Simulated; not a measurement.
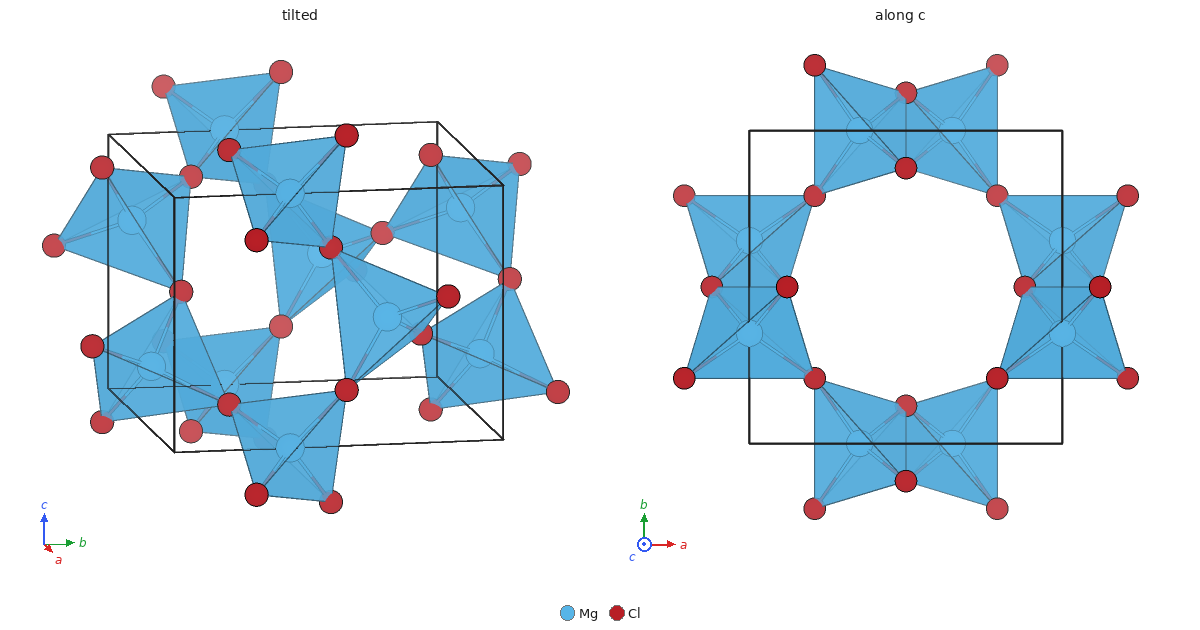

We look at a polyhedral model of the crystal slightly off an axis and along the c axis. The conventional unit cell is outlined; an atom on or near a face, edge or corner is repeated at each equivalent position. Some neighbours outside the box are added.

MgCl$_{2}$, space group P4_122 (No. 91), a = 8.68 Å, b = 8.68 Å, c = 6.72 Å, α = 90.00°, β = 90.00°, γ = 90.00°.

Computational set-up: unnamed code, DFT PBE, scalar-relativistic, plane waves, PAW, plane waves up to 420 eV, a 4×4×4 sampling of the Brillouin zone, Gaussian smearing of 0.02 eV, no spin polarisation.

Question: Metal or not?

Answer: An insulator at this level, with a gap of 5.15 eV, direct.

Provenance: a structure type filled with these elements by a generator (whether the compound takes this form wasn't checked). Earlier steps of the study may have refined or changed the cell and positions. It went into a calculation with the program.

Time and hardware: the run behind this (12 atoms in its input, 3 SCF iterations) took 4.2 min on one thread of Arm Neoverse V1, with a peak memory of 0.84 GiB. The host was shared, and the program was a development build.
